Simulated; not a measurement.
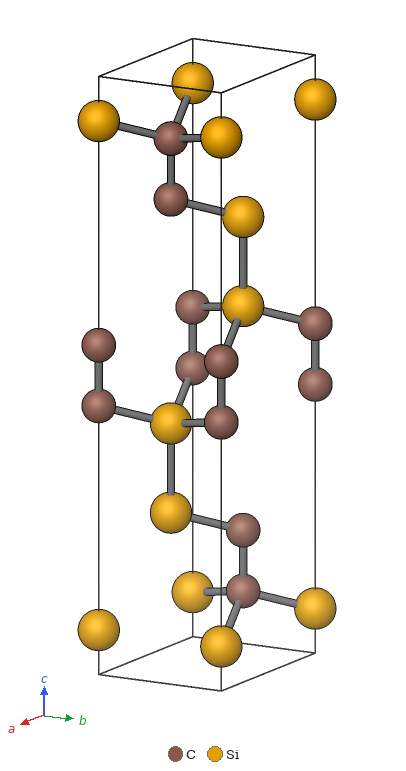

Ball-and-stick drawing of the structure, looking from a general direction. The edges of the conventional unit cell are marked.

SiC, space group R-3m (No. 166), a = 3.08 Å, b = 3.08 Å, c = 15.96 Å, α = 90.00°, β = 90.00°, γ = 120.00°.

Results below were computed with difference of finished runs, DFT, HSE06, plane waves, PAW; the settings were wavefunction cutoff 420 eV.

Does it come out as a metal, or with a gap?

A semiconductor at this level, with a gap of 1.26 eV.

Origin of the cell: a structure type filled with these elements by a generator (whether the compound takes this form wasn't checked). Earlier steps of the study may have refined or changed the cell and positions. It was the input of a calculation with the program.
